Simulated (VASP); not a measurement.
Run report: AlN, single-point calculation (part 2 of 2)

The same run, continued: AlN (P1, 2 atoms in the cell); DFT, PBE, plane waves, PAW (VASP 6.6.1); cutoff 520 eV, 10×10×10 k-mesh, Fermi–Dirac smearing of 0.02 eV. The structure was built on a prototype by a generator. It belongs to a series of runs on one base structure; here: strained and displaced.

### Parts of OUTCAR, continued
```
   0.50000000  0.50000000  0.30000000       0.002
  -0.40000000  0.50000000  0.30000000       0.002
  -0.30000000  0.50000000  0.30000000       0.002
  -0.20000000  0.50000000  0.30000000       0.002
  -0.10000000  0.50000000  0.30000000       0.002
  -0.00000000 -0.40000000  0.30000000       0.002
   0.10000000 -0.40000000  0.30000000       0.002
   0.20000000 -0.40000000  0.30000000       0.002
   0.30000000 -0.40000000  0.30000000       0.002
   0.40000000 -0.40000000  0.30000000       0.002
   0.50000000 -0.40000000  0.30000000       0.002
  -0.40000000 -0.40000000  0.30000000       0.002
  -0.30000000 -0.40000000  0.30000000       0.002
  -0.20000000 -0.40000000  0.30000000       0.002
  -0.10000000 -0.40000000  0.30000000       0.002
   0.00000000 -0.30000000  0.30000000       0.002
   0.10000000 -0.30000000  0.30000000       0.002
   0.20000000 -0.30000000  0.30000000       0.002
   0.30000000 -0.30000000  0.30000000       0.002
   0.40000000 -0.30000000  0.30000000       0.002
   0.50000000 -0.30000000  0.30000000       0.002
  -0.40000000 -0.30000000  0.30000000       0.002
  -0.30000000 -0.30000000  0.30000000       0.002
  -0.20000000 -0.30000000  0.30000000       0.002
  -0.10000000 -0.30000000  0.30000000       0.002
  -0.00000000 -0.20000000  0.30000000       0.002
   0.10000000 -0.20000000  0.30000000       0.002
   0.20000000 -0.20000000  0.30000000       0.002
   0.30000000 -0.20000000  0.30000000       0.002
   0.40000000 -0.20000000  0.30000000       0.002
   0.50000000 -0.20000000  0.30000000       0.002
  -0.40000000 -0.20000000  0.30000000       0.002
  -0.30000000 -0.20000000  0.30000000       0.002
  -0.20000000 -0.20000000  0.30000000       0.002
  -0.10000000 -0.20000000  0.30000000       0.002
   0.00000000 -0.10000000  0.30000000       0.002
   0.10000000 -0.10000000  0.30000000       0.002
   0.20000000 -0.10000000  0.30000000       0.002
   0.30000000 -0.10000000  0.30000000       0.002
   0.40000000 -0.10000000  0.30000000       0.002
   0.50000000 -0.10000000  0.30000000       0.002
  -0.40000000 -0.10000000  0.30000000       0.002
  -0.30000000 -0.10000000  0.30000000       0.002
  -0.20000000 -0.10000000  0.30000000       0.002
  -0.10000000 -0.10000000  0.30000000       0.002
  -0.00000000 -0.00000000  0.40000000       0.002
   0.10000000  0.00000000  0.40000000       0.002
   0.20000000 -0.00000000  0.40000000       0.002
   0.30000000  0.00000000  0.40000000       0.002
   0.40000000 -0.00000000  0.40000000       0.002
   0.50000000 -0.00000000  0.40000000       0.002
  -0.40000000 -0.00000000  0.40000000       0.002
  -0.30000000 -0.00000000  0.40000000       0.002
  -0.20000000 -0.00000000  0.40000000       0.002
  -0.10000000  0.00000000  0.40000000       0.002
   0.00000000  0.10000000  0.40000000       0.002
   0.10000000  0.10000000  0.40000000       0.002
   0.20000000  0.10000000  0.40000000       0.002
   0.30000000  0.10000000  0.40000000       0.002
   0.40000000  0.10000000  0.40000000       0.002
   0.50000000  0.10000000  0.40000000       0.002
  -0.40000000  0.10000000  0.40000000       0.002
  -0.30000000  0.10000000  0.40000000       0.002
  -0.20000000  0.10000000  0.40000000       0.002
  -0.10000000  0.10000000  0.40000000       0.002
   0.00000000  0.20000000  0.40000000       0.002
   0.10000000  0.20000000  0.40000000       0.002
   0.20000000  0.20000000  0.40000000       0.002
   0.30000000  0.20000000  0.40000000       0.002
   0.40000000  0.20000000  0.40000000       0.002
   0.50000000  0.20000000  0.40000000       0.002
  -0.40000000  0.20000000  0.40000000       0.002
  -0.30000000  0.20000000  0.40000000       0.002
  -0.20000000  0.20000000  0.40000000       0.002
  -0.10000000  0.20000000  0.40000000       0.002
   0.00000000  0.30000000  0.40000000       0.002
   0.10000000  0.30000000  0.40000000       0.002
   0.20000000  0.30000000  0.40000000       0.002
   0.30000000  0.30000000  0.40000000       0.002
   0.40000000  0.30000000  0.40000000       0.002
   0.50000000  0.30000000  0.40000000       0.002
  -0.40000000  0.30000000  0.40000000       0.002
  -0.30000000  0.30000000  0.40000000       0.002
  -0.20000000  0.30000000  0.40000000       0.002
  -0.10000000  0.30000000  0.40000000       0.002
   0.00000000  0.40000000  0.40000000       0.002
   0.10000000  0.40000000  0.40000000       0.002
   0.20000000  0.40000000  0.40000000       0.002
   0.30000000  0.40000000  0.40000000       0.002
   0.40000000  0.40000000  0.40000000       0.002
   0.50000000  0.40000000  0.40000000       0.002
  -0.40000000  0.40000000  0.40000000       0.002
  -0.30000000  0.40000000  0.40000000       0.002
  -0.20000000  0.40000000  0.40000000       0.002
  -0.10000000  0.40000000  0.40000000       0.002
   0.00000000  0.50000000  0.40000000       0.002
   0.10000000  0.50000000  0.40000000       0.002
   0.20000000  0.50000000  0.40000000       0.002
   0.30000000  0.50000000  0.40000000       0.002
   0.40000000  0.50000000  0.40000000       0.002
   0.50000000  0.50000000  0.40000000       0.002
  -0.40000000  0.50000000  0.40000000       0.002
  -0.30000000  0.50000000  0.40000000       0.002
  -0.20000000  0.50000000  0.40000000       0.002
  -0.10000000  0.50000000  0.40000000       0.002
   0.00000000 -0.40000000  0.40000000       0.002
   0.10000000 -0.40000000  0.40000000       0.002
   0.20000000 -0.40000000  0.40000000       0.002
   0.30000000 -0.40000000  0.40000000       0.002
   0.40000000 -0.40000000  0.40000000       0.002
   0.50000000 -0.40000000  0.40000000       0.002
  -0.40000000 -0.40000000  0.40000000       0.002
  -0.30000000 -0.40000000  0.40000000       0.002
  -0.20000000 -0.40000000  0.40000000       0.002
  -0.10000000 -0.40000000  0.40000000       0.002
   0.00000000 -0.30000000  0.40000000       0.002
   0.10000000 -0.30000000  0.40000000       0.002
   0.20000000 -0.30000000  0.40000000       0.002
   0.30000000 -0.30000000  0.40000000       0.002
   0.40000000 -0.30000000  0.40000000       0.002
   0.50000000 -0.30000000  0.40000000       0.002
  -0.40000000 -0.30000000  0.40000000       0.002
  -0.30000000 -0.30000000  0.40000000       0.002
  -0.20000000 -0.30000000  0.40000000       0.002
  -0.10000000 -0.30000000  0.40000000       0.002
   0.00000000 -0.20000000  0.40000000       0.002
   0.10000000 -0.20000000  0.40000000       0.002
   0.20000000 -0.20000000  0.40000000       0.002
   0.30000000 -0.20000000  0.40000000       0.002
   0.40000000 -0.20000000  0.40000000       0.002
   0.50000000 -0.20000000  0.40000000       0.002
  -0.40000000 -0.20000000  0.40000000       0.002
  -0.30000000 -0.20000000  0.40000000       0.002
  -0.20000000 -0.20000000  0.40000000       0.002
  -0.10000000 -0.20000000  0.40000000       0.002
  -0.00000000 -0.10000000  0.40000000       0.002
   0.10000000 -0.10000000  0.40000000       0.002
   0.20000000 -0.10000000  0.40000000       0.002
   0.30000000 -0.10000000  0.40000000       0.002
   0.40000000 -0.10000000  0.40000000       0.002
   0.50000000 -0.10000000  0.40000000       0.002
  -0.40000000 -0.10000000  0.40000000       0.002
  -0.30000000 -0.10000000  0.40000000       0.002
  -0.20000000 -0.10000000  0.40000000       0.002
  -0.10000000 -0.10000000  0.40000000       0.002
   0.00000000 -0.00000000  0.50000000       0.001
   0.10000000  0.00000000  0.50000000       0.002
   0.20000000  0.00000000  0.50000000       0.002
   0.30000000 -0.00000000  0.50000000       0.002
   0.40000000 -0.00000000  0.50000000       0.002
   0.50000000 -0.00000000  0.50000000       0.001
   0.00000000  0.10000000  0.50000000       0.002
   0.10000000  0.10000000  0.50000000       0.002
   0.20000000  0.10000000  0.50000000       0.002
   0.30000000  0.10000000  0.50000000       0.002
   0.40000000  0.10000000  0.50000000       0.002
   0.50000000  0.10000000  0.50000000       0.002
  -0.40000000  0.10000000  0.50000000       0.002
  -0.30000000  0.10000000  0.50000000       0.002
  -0.20000000  0.10000000  0.50000000       0.002
  -0.10000000  0.10000000  0.50000000       0.002
   0.00000000  0.20000000  0.50000000       0.002
   0.10000000  0.20000000  0.50000000       0.002
   0.20000000  0.20000000  0.50000000       0.002
   0.30000000  0.20000000  0.50000000       0.002
   0.40000000  0.20000000  0.50000000       0.002
   0.50000000  0.20000000  0.50000000       0.002
  -0.40000000  0.20000000  0.50000000       0.002
  -0.30000000  0.20000000  0.50000000       0.002
  -0.20000000  0.20000000  0.50000000       0.002
  -0.10000000  0.20000000  0.50000000       0.002
   0.00000000  0.30000000  0.50000000       0.002
   0.10000000  0.30000000  0.50000000       0.002
   0.20000000  0.30000000  0.50000000       0.002
   0.30000000  0.30000000  0.50000000       0.002
   0.40000000  0.30000000  0.50000000       0.002
   0.50000000  0.30000000  0.50000000       0.002
  -0.40000000  0.30000000  0.50000000       0.002
  -0.30000000  0.30000000  0.50000000       0.002
  -0.20000000  0.30000000  0.50000000       0.002
  -0.10000000  0.30000000  0.50000000       0.002
   0.00000000  0.40000000  0.50000000       0.002
   0.10000000  0.40000000  0.50000000       0.002
   0.20000000  0.40000000  0.50000000       0.002
   0.30000000  0.40000000  0.50000000       0.002
   0.40000000  0.40000000  0.50000000       0.002
   0.50000000  0.40000000  0.50000000       0.002
  -0.40000000  0.40000000  0.50000000       0.002
  -0.30000000  0.40000000  0.50000000       0.002
  -0.20000000  0.40000000  0.50000000       0.002
  -0.10000000  0.40000000  0.50000000       0.002
   0.00000000  0.50000000  0.50000000       0.001
   0.10000000  0.50000000  0.50000000       0.002
   0.20000000  0.50000000  0.50000000       0.002
   0.30000000  0.50000000  0.50000000       0.002
   0.40000000  0.50000000  0.50000000       0.002
   0.50000000  0.50000000  0.50000000       0.001

 E-fermi :  10.8889

 k-point     1 :       0.0000    0.0000    0.0000
  band No.  band energies     occupation
      1      -7.5563      2.00000
      2       9.4011      2.00000
      3       9.8715      2.00000
      4      10.5090      2.00000
      5      15.7129      0.00000
      6      22.1549      0.00000
      7      22.9947      0.00000
      8      24.1684      0.00000
      9      27.0648      0.00000
     10      28.0509      0.00000
     11      29.1264      0.00000

 k-point     2 :       0.1000    0.0000   -0.0000
  band No.  band energies     occupation
      1      -7.3429      2.00000
      2       8.7631      2.00000
      3       9.6272      2.00000
      4      10.3049      2.00000
      5      16.2005      0.00000
      6      21.6158      0.00000
      7      22.5879      0.00000
      8      24.3840      0.00000
      9      26.4466      0.00000
     10      27.4165      0.00000
     11      29.1432      0.00000

 k-point     3 :       0.2000    0.0000   -0.0000
  band No.  band energies     occupation
      1      -6.7230      2.00000
      2       6.9148      2.00000
      3       9.3169      2.00000
      4       9.9892      2.00000
      5      16.6949      0.00000
      6      20.7082      0.00000
      7      22.8185      0.00000
      8      24.0946      0.00000
      9      25.7620      0.00000
     10      26.9123      0.00000
     11      29.6550      0.00000

 k-point     4 :       0.3000    0.0000   -0.0000
  band No.  band energies     occupation
      1      -5.7761      2.00000
      2       4.7184      2.00000
      3       9.0186      2.00000
      4       9.6762      2.00000
      5      16.3498      0.00000
      6      20.8328      0.00000
      7      22.1980      0.00000
      8      23.8150      0.00000
      9      26.4770      0.00000
     10      27.3242      0.00000
     11      30.6874      0.00000

 k-point     5 :       0.4000   -0.0000   -0.0000
  band No.  band energies     occupation
      1      -4.7294      2.00000
      2       2.8076      2.00000
      3       8.8058      2.00000
      4       9.4497      2.00000
      5      15.8800      0.00000
      6      20.6639      0.00000
      7      21.6559      0.00000
      8      24.4624      0.00000
      9      26.0448      0.00000
     10      29.6695      0.00000
     11      32.4881      0.00000

 [... the levels of 498 k-points are left out ...]

 k-point   504 :       0.5000    0.5000    0.5000
  band No.  band energies     occupation
      1      -4.1520      2.00000
      2       2.0718      2.00000
      3       8.6968      2.00000
      4       8.7486      2.00000
      5      16.3997      0.00000
      6      20.9058      0.00000
      7      21.2021      0.00000
      8      23.7190      0.00000
      9      26.5379      0.00000
     10      31.7578      0.00000
     11      33.1560      0.00000

  Total       11.1156067      1.3827146      1.4503018      0.3797733      1.5252613     -1.4376193
  in kB     1108.1059592    137.8417138    144.5794335     37.8592993    152.0520843   -143.3151243
  external PRESSURE =     463.5090355 kB  Pullay stress =       0.0000000 kB

 POSITION                                       TOTAL-FORCE (eV/Angst)
 -----------------------------------------------------------------------------------
      3.81774      1.82479      2.17080         6.504723      0.230799      0.151724
      2.18994      1.92628      2.29307        -6.504723     -0.230799     -0.151724
 -----------------------------------------------------------------------------------
    total drift:                                0.000356     -0.000023      0.000044

  FREE ENERGIE OF THE ION-ELECTRON SYSTEM (eV)
  ---------------------------------------------------
  free  energy   TOTEN  =       -13.4881133144 eV

  energy  without entropy=      -13.4881133144  energy(sigma->0) =      -13.48811331
```

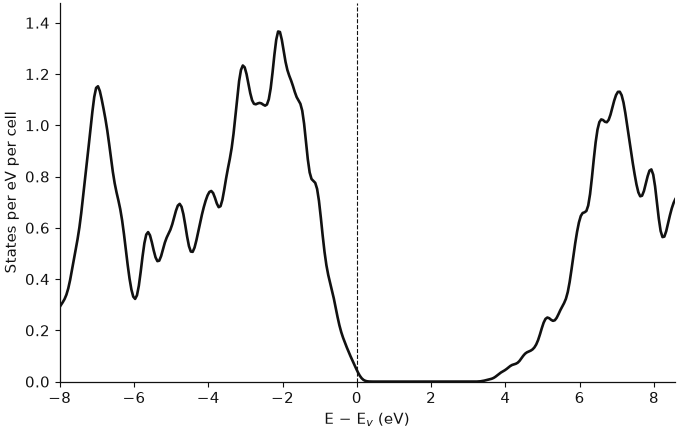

Figure 1. Density of states (the curve is built from the levels of the k mesh with Gaussians 0.3 eV wide, which also blur the band edges), with energies from the valence-band top. There is a gap of 3.56 eV on the k-point mesh. Small ripples come from the finite k-point mesh.

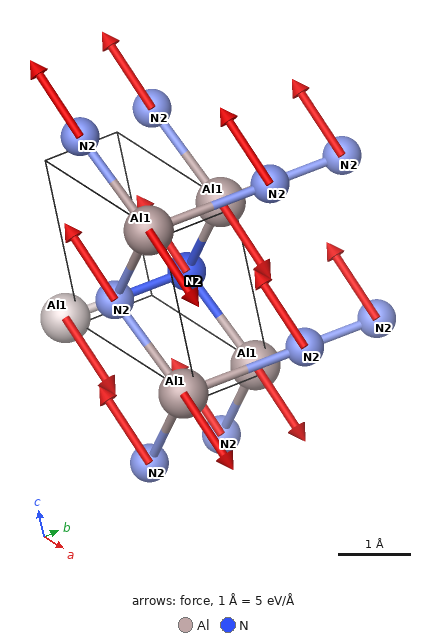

Figure 2. Forces on the atoms as red arrows (ball-and-stick view of the cell of the calculation, set on other vectors, seen slightly off an axis; neighbours outside the cell are drawn fainter; atoms are numbered from 1 in the order of the input). The largest act on Al1 (6.51 eV/Å); N2 (6.51 eV/Å). The geometry is not a stationary point of this energy.

This output came from the following input.

### INCAR
```
ENCUT = 520.000000
SIGMA = 0.020000
EDIFF = 1.00e-07
GGA = PE
PREC = Accurate
IBRION = -1
ISIF = 2
ISMEAR = -1
NBANDS = 11
NELM = 120
NSW = 0
LASPH = .TRUE.
LCHARG = .TRUE.
LELF = .TRUE.
LWAVE = .FALSE.
LREAL = .FALSE.
```

### KPOINTS
```
KPOINTS created by Atomic Simulation Environment
0
Gamma
10 10 10
0 0 0
```

### POSCAR
```
Al N
 1.0000000000000000
    -0.0038000000000000    1.9188000000000001    1.9939000000000000
     2.0270999999999999   -0.0803000000000000    2.0703999999999998
     1.9693000000000001    1.9374000000000000   -0.0224000000000000
 Al  N
   1   1
Cartesian
  3.8177372999999997  1.8247948600000001  2.1708007299999994
  2.1899386000000001  1.9262832599999999  2.2930728099999995
```

Run as:
```bash
mpirun -np 1 vasp_std
```

### Results in brief

- outcome: converged
- space group (tolerance 0.01 Å): P1 (1)
- electrons treated: 8
- free energy: −13.4881 eV
- Fermi energy: 10.889 eV
- band gap: 3.56 eV
- pressure: 46.35 GPa
- largest force (length of the vector): 6.511 eV/Å
- hardware: 1 CPU thread, shared host
- wall time: 83 s
- peak memory: 0.2 GiB

Hardware: one MPI rank of Intel Xeon Platinum 8488C. The machine was shared with other jobs.
